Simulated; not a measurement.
**What a change does: band-structure calculation on Si**

System: Si (P6₃/mmc, 4 atoms in the cell).
Method of run A: DFT, PBE, plane waves, PAW, no spin polarisation.

The structure was built on a prototype by a generator. The geometry comes from this level: r2SCAN (a point of a series of strains). Text and figures count atoms from 1; the logs count them from 0 in places.

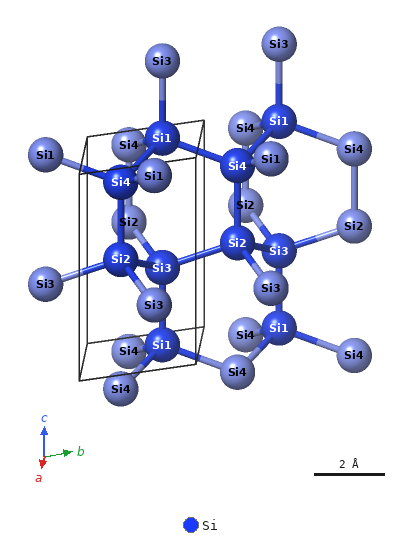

Figure 1. The structure as given in the input (ball-and-stick view of the cell of the calculation, repeated 1 × 2 × 1, seen at an oblique angle; neighbours outside the cell are drawn fainter; atoms are numbered from 1 in the order of the input). Near neighbours in the crystal (not all of them lie inside the picture): Si has 4 Si at 2.30 to 2.32 Å.

The input, run A:
```yaml
crystal:
  lattice:
    - [3.7505051821, 0.0, 0.0]
    - [-1.8752525911, 3.2480327647, 0.0]
    - [0.0, 0.0, 6.2061489674]
  atoms:
    - { symbol: Si, position: [0.3333333333, 0.6666666667, 0.0007257276] }
    - { symbol: Si, position: [0.6666666667, 0.3333333333, 0.5007257276] }
    - { symbol: Si, position: [0.3333333333, 0.6666666667, 0.3742742724] }
    - { symbol: Si, position: [0.6666666667, 0.3333333333, 0.8742742724] }
kpoints:
  mp_grid: { grid: [12, 12, 4] }
  band_path:
    path:
      - [0.0, 0.0, 0.0]
      - [0.5, 0.0, 0.0]
      - [0.3333333333, 0.3333333333, 0.0]
      - [0.0, 0.0, 0.5]
      - [0.5, 0.0, 0.5]
      - [0.3333333333, 0.3333333333, 0.5]
    npoints: 1
hamiltonian:
  xc: pbe
scf:
  occupations: { method: fermi_dirac, width: 0.02 }
  n_extra_bands: 5
output:
  forces: true
  stress: true
  eigenvalues: true
```

Hardware: 4 threads of an Arm (aarch64) CPU, shared host.

Output, shortened to warnings, some set-up lines, iterations and results (run A):
```
Basis set: ecut = 420 eV, 1497 PW (Γ), exchange–correlation on 54×54×90 points (8 copies of the dense FFT grid, shifted against one another)
Symmetry: 24 space group operations
k-points: 57 of 576
Initial density: superposition of atomic densities (neutral atoms: chi_scale 0, normalization atom), corrected by the library's trained network
[...]
SCF iter   1: F=—  HF=-2543.048673 eV  |F-HF|=—  |Δ(HF+E_count)|=         —  Δρ=1.22e-3  dr2=1.23e-3  ethr=1.77e-3  ⟨swp⟩=6.9  Hψ=5460  notcnv=0
SCF iter   2: F=—  HF=-2543.049471 eV  |F-HF|=—  |Δ(HF+E_count)|=   7.98e-4  Δρ=5.30e-4  dr2=1.72e-4  ethr=7.66e-6  ⟨swp⟩=2.1  Hψ=1804  notcnv=0  defer=25
SCF iter   3: F=—  HF=-2543.049722 eV  |F-HF|=—  |Δ(HF+E_count)|=   2.51e-4  Δρ=1.12e-4  dr2=5.97e-6  ethr=1.07e-6  ⟨swp⟩=2.0  Hψ=1188  notcnv=0  defer=25
SCF iter   4: F=—  HF=-2543.049735 eV  |F-HF|=—  |Δ(HF+E_count)|=   1.23e-5  Δρ=1.42e-5  dr2=1.47e-7  ethr=3.73e-8  ⟨swp⟩=2.0  Hψ=1117  notcnv=0  defer=25
SCF iter   5: F=-2543.049735 eV  HF=-2543.049735 eV  |F-HF|=5.56e-9  |Δ(HF+E_count)|=   5.40e-7  Δρ=1.89e-6  dr2=2.06e-9  ethr=9.19e-10  ⟨swp⟩=2.0  Hψ=1147  notcnv=0  defer=25
SCF iter   6: F=-2543.049735 eV  HF=-2543.049735 eV  |F-HF|=7.28e-11  |Δ(HF+E_count)|=   6.47e-9  Δρ=2.02e-7  dr2=2.14e-11  ethr=1.29e-11  ⟨swp⟩=5.1  Hψ=3310  notcnv=0
SCF 1 converged in 6 iterations: F = -2543.049735 eV  dr2 = 2.14e-11
NSCF: frozen V_eff on 6 k-points
SCF converged after 6 iterations
Free energy (F): -2543.049735 eV
Harris-Foulkes:  -2543.049735 eV  (|F-HF|=7.28e-11)
Internal energy: -2543.049732 eV  (E = F + TS)
E sigma→0 (E₀):  -2543.049734 eV
Entropy (-TS):   -0.000003 eV (-0.001 meV/atom)
Fermi energy:    7.276921 eV
--- Per-component energies (eV) ---
  E_band       = 25.815286
  E_kinetic    = 165.606215
  E_local      = -103.719183  (includes V_loc(G=0)·N_el)
  E_nonlocal   = 105.628461
  E_hartree    = 29.014697
  E_xc         = -222.599405
  E_vxc        = -189.390701  (∫ρ·V_xc dr)
  E_paw        = -2051.671368  (= ΣΔE_a)
  E_vpaw       = -10.338923  (= ΣTr[D̂ρ^β])
  E_aug_tail   = 0.000024  (compensation charges beyond the density's cutoff)
  E_ewald      = -465.309173
  E_smearing   = -0.000003  (= −TS)
  E_closure    = 0.000000  (closes the sum)
  Σ components = -2543.049735   (vs F -2543.049735, Δ=0.00e0)
--- Forces (eV/Å), atoms counted from 1 ---
  atom   1  Si     0.00000000     0.00000000    -0.00279926
  atom   2  Si     0.00000000     0.00000000    -0.00279926
  atom   3  Si     0.00000000    -0.00000000     0.00279926
  atom   4  Si    -0.00000000     0.00000000     0.00279926
  max |Σ_I F_I| component: 3.70e-17 eV/Å
--- Stress (GPa, compression-positive) ---
        8.190256      -0.000000      -0.000000
       -0.000000       8.190256       0.000000
       -0.000000       0.000000       8.272761
  P = ⅓ Tr σ = 8.2178 GPa (82.178 kbar)
```

For run B the input was changed thus:
```diff
-  xc: pbe
+  xc: r2scan
-  occupations: { method: fermi_dirac, width: 0.02 }
+  occupations: { method: fixed }
```

How does run B compare with run A?

The total energies belong to different methods, so their difference says nothing on which is more stable or more accurate. The gap on the mesh goes from 0.27 to 0.46 eV. The pressure goes from 8.22 to 7.16 GPa. The functional changes from PBE to r2SCAN. The number of SCF iterations is the same. The default cutoff goes from 420 to 500 eV with the change. The plane waves at Γ go from 1497 to 1919.

Output, shortened to warnings, some set-up lines, iterations and results (run B):
```
Basis set: ecut = 500 eV, 1919 PW (Γ), exchange–correlation on 120×120×192 points (64 copies of the dense FFT grid, shifted against one another)
Symmetry: 24 space group operations
k-points: 57 of 576
Initial density: superposition of atomic densities (neutral atoms: chi_scale 0, normalization atom), corrected by the library's trained network
[...]
SCF iter   1: F=—  HF=-2556.069532 eV  |F-HF|=—  |Δ(HF+E_count)|=         —  Δρ=3.92e-3  dr2=7.73e-3  dr2_τ=3.06e-2  ethr=1.77e-3  ⟨swp⟩=4.5  Hψ=4228  notcnv=0  defer=150
SCF iter   2: F=—  HF=-2556.109093 eV  |F-HF|=—  |Δ(HF+E_count)|=   3.96e-2  Δρ=2.27e-3  dr2=2.50e-3  dr2_τ=1.40e-5  ethr=4.83e-5  ⟨swp⟩=2.1  Hψ=1777  notcnv=0  defer=167
SCF iter   3: F=—  HF=-2556.109073 eV  |F-HF|=—  |Δ(HF+E_count)|=   2.00e-5  Δρ=3.36e-4  dr2=5.83e-5  dr2_τ=1.90e-6  ethr=1.56e-5  ⟨swp⟩=2.0  Hψ=801  notcnv=0  defer=168
SCF iter   4: F=—  HF=-2556.109097 eV  |F-HF|=—  |Δ(HF+E_count)|=   2.46e-5  Δρ=7.92e-5  dr2=2.48e-6  dr2_τ=3.85e-8  ethr=3.64e-7  ⟨swp⟩=2.6  Hψ=1152  notcnv=0  defer=136
SCF iter   5: F=-2556.109100 eV  HF=-2556.109100 eV  |F-HF|=1.28e-7  |Δ(HF+E_count)|=   2.22e-6  Δρ=1.52e-5  dr2=6.58e-8  dr2_τ=1.37e-9  ethr=1.55e-8  ⟨swp⟩=2.1  Hψ=1143  …
SCF iter   6: F=-2556.109100 eV  HF=-2556.109100 eV  |F-HF|=3.15e-9  |Δ(HF+E_count)|=   1.38e-7  Δρ=2.86e-6  dr2=3.27e-9  dr2_τ=5.67e-11  ethr=4.11e-10  ⟨swp⟩=8.1  Hψ=5090  …
SCF 1 converged in 6 iterations: F = -2556.109100 eV  dr2 = 3.27e-9
NSCF: frozen V_eff on 6 k-points
SCF converged after 6 iterations
Free energy (F): -2556.109100 eV
Harris-Foulkes:  -2556.109100 eV  (|F-HF|=3.15e-9)
Internal energy: -2556.109100 eV  (E = F + TS)
E sigma→0 (E₀):  -2556.109100 eV
Fermi energy:    7.093788 eV
--- Per-component energies (eV) ---
  E_band       = 20.886991
  E_kinetic    = 166.161128
  E_local      = -101.028996  (includes V_loc(G=0)·N_el)
  E_nonlocal   = 101.899494
  E_hartree    = 29.072108
  E_xc         = -208.074448
  E_vxc        = -201.763013  (∫ρ·V_xc dr)
  E_paw        = -2078.523498  (= ΣΔE_a)
  E_vpaw       = -10.403895  (= ΣTr[D̂ρ^β])
  E_aug_tail   = 0.000017  (compensation charges beyond the density's cutoff)
  E_vtau       = 7.877944  (kinetic-family band-sum trace: ∫τ·v_τ [+ j·A + Jᵃ·Aᵃ] dr)
  E_ewald      = -465.309173
  E_core_change = -0.305732  (= ΣΔE_core)
  E_smearing   = -0.000000  (= −TS)
  E_closure    = -0.000000  (closes the sum)
  Σ components = -2556.109100   (vs F -2556.109100, Δ=0.00e0)
--- Forces (eV/Å), atoms counted from 1 ---
  atom   1  Si     0.00000000    -0.00000000     0.00000212
  atom   2  Si     0.00000000    -0.00000000     0.00000212
  atom   3  Si     0.00000000     0.00000000    -0.00000212
  atom   4  Si    -0.00000000    -0.00000000    -0.00000212
  max |Σ_I F_I| component: 1.39e-17 eV/Å
--- Stress (GPa, compression-positive) ---
        7.065987      -0.000000      -0.000000
       -0.000000       7.065987       0.000000
       -0.000000       0.000000       7.350688
  P = ⅓ Tr σ = 7.1609 GPa (71.609 kbar)
```

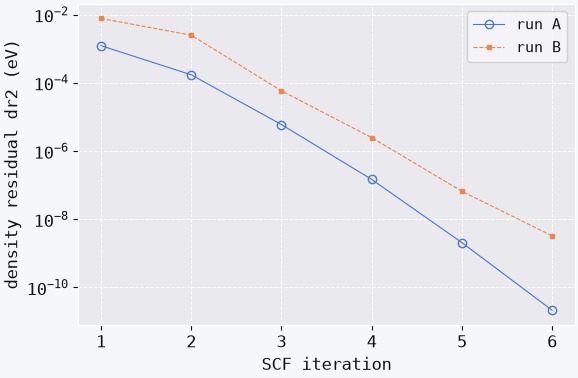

Figure 2. Convergence of the two runs: density residual dr2 against the SCF iteration. Run A takes 6 iterations in all, and run B takes 6.

The two runs side by side:

| quantity | run A | run B |
| --- | --- | --- |
| outcome | converged | converged |
| free energy per atom (eV) | −635.7624 | −639.0273 |
| gap on the mesh (eV) | 0.27 | 0.46 |
| pressure (GPa) | 8.22 | 7.16 |
| largest force (eV/Å) | 0.003 | 0.000 |
| SCF iterations | 6 | 6 |
| irreducible k-points | 57 | 57 |
| plane waves at Γ | 1497 | 1919 |
| wall time (shared host) | 1.8 s | 4 s |

For run A: The cell is under a pressure of 8.2 GPa at this level, so it is not at its volume of zero pressure. For run B: The cell is under a pressure of 7.2 GPa at this level, so it is not at its volume of zero pressure.
